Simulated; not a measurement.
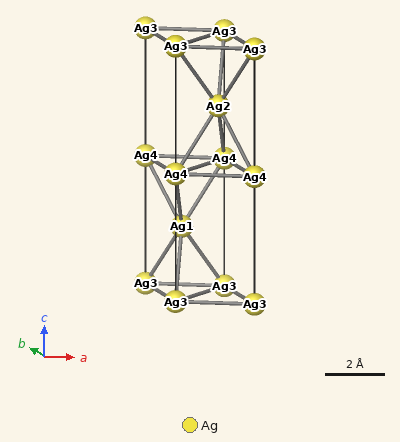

**Figure 1.** The structure as given in the input (ball-and-stick view of the cell of the calculation, seen slightly off an axis; atoms are numbered from 1 in the order of the input). Near neighbours in the crystal (not all of them lie inside the picture): Ag has 12 Ag at 2.74 to 2.76 Å.

## What a change does: single-point calculation on Ag

System: Ag (P6₃/mmc, 4 atoms in the cell).
Method of the first run: DFT, PBEsol, plane waves (420 eV) with PAW, scalar-relativistic, no spin polarisation.

Text and figures count atoms from 1; the logs count them from 0 in places.

### Input file, the first run
```yaml
crystal:
  lattice:
    - [2.7354015695, 0.0, 0.0]
    - [-1.3677007848, 2.3689272488, 0.0]
    - [0.0, 0.0, 9.0454183249]
  atoms:
    - { symbol: Ag, position: [0.3333333333, 0.6666666667, 0.25] }
    - { symbol: Ag, position: [0.6666666667, 0.3333333333, 0.75] }
    - { symbol: Ag, position: [0.0, 1.0, 1.0] }
    - { symbol: Ag, position: [0.0, 1.0, 0.5] }
hamiltonian:
  xc: pbesol
  pseudopotentials:
    kind: paw
    paw:
      Ag: "pseudopotentials/Ag.paw"
basis:
  ecutwfc: 420
  fft_grid_basis: typed
kpoints:
  mp_grid: { grid: [17, 17, 5], shift: [0, 0, 0] }
magnetization:
  spin_polarized: false
scf:
  occupations: { method: fermi_dirac, width: 0.1 }
output:
  stress: true
  write_density: true
  write_potential: true
  elf: true
  volumetric_format: npy
```

Hardware: 2 threads of an Arm (aarch64) CPU, shared host.

### Output, shortened to warnings, some set-up lines, iterations and results (the first run)
```
Warning: [file] the record states the generating functional pbe (its physics header spells it `PBE`), which answers neither for hamiltonian.xc's functional nor for the pbesol family's — results may be inconsistent (PPs are generated against a specific XC)
Basis set: ecut = 420 eV, 1165 PW (Γ)
Symmetry: 24 space group operations
k-points: 99 of 1445
Initial density: superposition of atomic densities (neutral atoms: chi_scale 0, normalization atom), corrected by the library's trained network
[...]
SCF iter   1: F=—  HF=-30088.538549 eV  |F-HF|=—  |Δ(HF+E_count)|=         —  Δρ=1.12e-2  dr2=6.46e-2  ethr=1.77e-3  ⟨swp⟩=5.5  Hψ=14610  notcnv=0  defer=115
SCF iter   2: F=—  HF=-30088.521010 eV  |F-HF|=—  |Δ(HF+E_count)|=   1.75e-2  Δρ=3.26e-3  dr2=5.40e-3  ethr=8.51e-5  ⟨swp⟩=2.8  Hψ=8400  notcnv=0  defer=141
SCF iter   3: F=—  HF=-30088.519443 eV  |F-HF|=—  |Δ(HF+E_count)|=   1.57e-3  Δρ=1.15e-3  dr2=3.55e-4  ethr=7.11e-6  ⟨swp⟩=2.0  Hψ=5856  notcnv=0  defer=141
SCF iter   4: F=—  HF=-30088.519416 eV  |F-HF|=—  |Δ(HF+E_count)|=   2.71e-5  Δρ=1.45e-4  dr2=5.51e-6  ethr=4.67e-7  ⟨swp⟩=2.4  Hψ=7872  notcnv=0  defer=141
SCF iter   5: F=—  HF=-30088.519427 eV  |F-HF|=—  |Δ(HF+E_count)|=   1.11e-5  Δρ=3.43e-5  dr2=6.56e-7  ethr=7.25e-9  ⟨swp⟩=2.4  Hψ=8499  notcnv=0  defer=141
SCF iter   6: F=-30088.519427 eV  HF=-30088.519427 eV  |F-HF|=4.68e-8  |Δ(HF+E_count)|=   5.82e-8  Δρ=1.41e-5  dr2=9.42e-8  ethr=1.32e-10  ⟨swp⟩=11.9  Hψ=28313  notcnv=0
SCF 1 converged in 6 iterations: F = -30088.519427 eV  dr2 = 9.42e-8
SCF converged after 6 iterations
Free energy (F): -30088.519427 eV
Harris-Foulkes:  -30088.519427 eV  (|F-HF|=4.68e-8)
Internal energy: -30088.490496 eV  (E = F + TS)
E sigma→0 (E₀):  -30088.504961 eV
Entropy (-TS):   -0.028930 eV (-7.233 meV/atom)
Fermi energy:    21.029505 eV
--- Per-component energies (eV) ---
  E_band       = -699.992911
  E_kinetic    = 2119.891360
  E_local      = -7818.929365  (includes V_loc(G=0)·N_el)
  E_nonlocal   = 327.889969
  E_hartree    = 3629.407360
  E_xc         = -740.798547
  E_vxc        = -945.647217  (∫ρ·V_xc dr)
  E_paw        = -15336.676247  (= ΣΔE_a)
  E_vpaw       = -1642.036415  (= ΣTr[D̂ρ^β])
  E_aug_tail   = 0.001113  (compensation charges beyond the density's cutoff)
  E_ewald      = -12270.567097
  E_core_change = 1.290956  (= ΣΔE_core)
  E_smearing   = -0.028930  (= −TS)
  E_closure    = 0.000000  (closes the sum)
  Σ components = -30088.519427   (vs F -30088.519427, Δ=0.00e0)
--- Stress (GPa, compression-positive) ---
       22.352554       0.000000       0.000000
        0.000000      22.352554       0.000000
        0.000000       0.000000      21.108123
  P = ⅓ Tr σ = 21.9377 GPa (219.377 kbar)
```

The input of the second run differs as follows (lines with − go, lines with + come):
```diff
-    - [2.7354015695, 0.0, 0.0]
-    - [-1.3677007848, 2.3689272488, 0.0]
-    - [0.0, 0.0, 9.0454183249]
+    - [2.8920423445, 0.0, 0.0]
+    - [-1.4460211723, 2.5045821392, 0.0]
+    - [0.0, 0.0, 9.5633976053]
```

How does the second run compare with the first run?

With the same functional and potentials, the second run lies 110.8 meV per atom lower. The pressure goes from 21.94 to −4.08 GPa. The volume per atom goes from 14.65 to 17.32 Å³. The SCF takes 7 iterations against 6. The plane waves at Γ go from 1165 to 1363.

### Output, shortened to warnings, some set-up lines, iterations and results (the second run)
```
Warning: [file] the record states the generating functional pbe (its physics header spells it `PBE`), which answers neither for hamiltonian.xc's functional nor for the pbesol family's — results may be inconsistent (PPs are generated against a specific XC)
Basis set: ecut = 420 eV, 1363 PW (Γ)
Symmetry: 24 space group operations
k-points: 99 of 1445
Initial density: superposition of atomic densities (neutral atoms: chi_scale 0, normalization atom), corrected by the library's trained network
[...]
SCF iter   1: F=—  HF=-30088.980809 eV  |F-HF|=—  |Δ(HF+E_count)|=         —  Δρ=1.01e-2  dr2=6.64e-2  ethr=1.77e-3  ⟨swp⟩=5.4  Hψ=14410  notcnv=0  defer=119
SCF iter   2: F=—  HF=-30088.963895 eV  |F-HF|=—  |Δ(HF+E_count)|=   1.69e-2  Δρ=2.67e-3  dr2=4.62e-3  ethr=8.74e-5  ⟨swp⟩=2.8  Hψ=8378  notcnv=0  defer=126
SCF iter   3: F=—  HF=-30088.962613 eV  |F-HF|=—  |Δ(HF+E_count)|=   1.28e-3  Δρ=1.08e-3  dr2=4.41e-4  ethr=6.09e-6  ⟨swp⟩=2.1  Hψ=5591  notcnv=0  defer=126
SCF iter   4: F=—  HF=-30088.962557 eV  |F-HF|=—  |Δ(HF+E_count)|=   5.56e-5  Δρ=1.67e-4  dr2=9.85e-6  ethr=5.80e-7  ⟨swp⟩=3.0  Hψ=9231  notcnv=0  defer=126
SCF iter   5: F=—  HF=-30088.962554 eV  |F-HF|=—  |Δ(HF+E_count)|=   3.09e-6  Δρ=3.88e-5  dr2=1.19e-6  ethr=1.30e-8  ⟨swp⟩=2.6  Hψ=8392  notcnv=0  defer=126
SCF iter   6: F=—  HF=-30088.962554 eV  |F-HF|=—  |Δ(HF+E_count)|=   1.11e-7  Δρ=1.64e-5  dr2=1.48e-7  ethr=1.56e-9  ⟨swp⟩=2.1  Hψ=6470  notcnv=0  defer=126
SCF iter   7: F=-30088.962554 eV  HF=-30088.962554 eV  |F-HF|=7.35e-9  |Δ(HF+E_count)|=   3.07e-8  Δρ=4.21e-6  dr2=1.54e-8  ethr=1.32e-10  ⟨swp⟩=11.3  Hψ=26689  notcnv=0
SCF 1 converged in 7 iterations: F = -30088.962554 eV  dr2 = 1.54e-8
SCF converged after 7 iterations
Free energy (F): -30088.962554 eV
Harris-Foulkes:  -30088.962554 eV  (|F-HF|=7.35e-9)
Internal energy: -30088.926579 eV  (E = F + TS)
E sigma→0 (E₀):  -30088.944566 eV
Entropy (-TS):   -0.035975 eV (-8.994 meV/atom)
Fermi energy:    16.875066 eV
--- Per-component energies (eV) ---
  E_band       = -969.953863
  E_kinetic    = 2107.608106
  E_local      = -8873.418310  (includes V_loc(G=0)·N_el)
  E_nonlocal   = 330.307013
  E_hartree    = 4023.322277
  E_xc         = -733.953877
  E_vxc        = -936.423496  (∫ρ·V_xc dr)
  E_paw        = -15338.123727  (= ΣΔE_a)
  E_vpaw       = -1644.665625  (= ΣTr[D̂ρ^β])
  E_aug_tail   = 0.001234  (compensation charges beyond the density's cutoff)
  E_ewald      = -11605.960251
  E_core_change = 1.290956  (= ΣΔE_core)
  E_smearing   = -0.035975  (= −TS)
  E_closure    = -0.000000  (closes the sum)
  Σ components = -30088.962554   (vs F -30088.962554, Δ=0.00e0)
--- Stress (GPa, compression-positive) ---
       -3.949027       0.000000       0.000000
       -0.000000      -3.949027      -0.000000
        0.000000      -0.000000      -4.334135
  P = ⅓ Tr σ = -4.0774 GPa (-40.774 kbar)
```

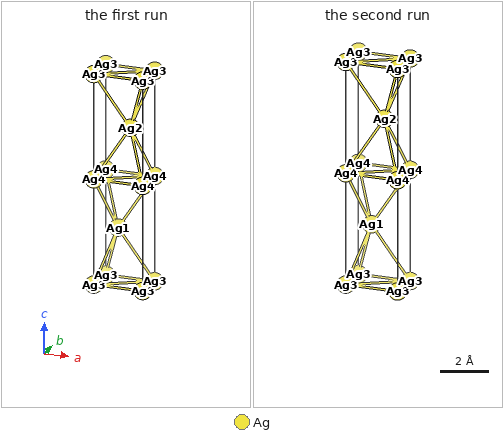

**Figure 2.** The two input geometries at one scale (ball-and-stick view of the cell of the calculation, seen slightly off an axis). The atoms keep their places relative to the cell (all moves are under 0.005 Å). The volume changes by +18.2 %, with a = b 2.735 → 2.892 Å (+5.7 %), c 9.045 → 9.563 Å (+5.7 %). Among the contacts that change: Ag1–Ag3 2.758 → 2.916 Å, Ag1–Ag1 2.735 → 2.892 Å.

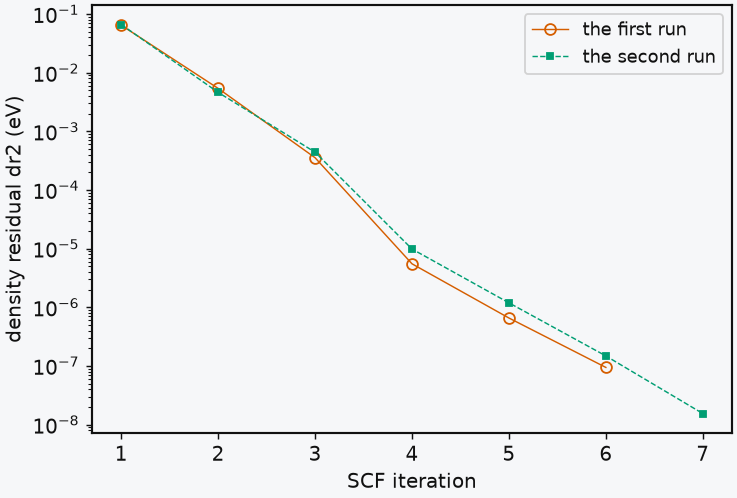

**Figure 3.** Convergence of the two runs: density residual dr2 against the SCF iteration. The first run takes 6 iterations in all, and the second run takes 7.

### The two runs side by side

| quantity | the first run | the second run |
| --- | --- | --- |
| outcome | converged | converged |
| free energy per atom (eV) | −7522.1299 | −7522.2406 |
| energy per atom, smearing taken to zero (eV) | −7522.1262 | −7522.2361 |
| pressure (GPa) | 21.94 | −4.08 |
| volume per atom (Å³) | 14.65 | 17.32 |
| SCF iterations | 6 | 7 |
| irreducible k-points | 99 | 99 |
| plane waves at Γ | 1165 | 1363 |
| wall time (shared host) | 7.1 s | 9 s |

For both runs: Warnings: the PAW datasets were made with another functional. For the first run: The cell is under a pressure of 22 GPa at this level, so it is not at its volume of zero pressure.
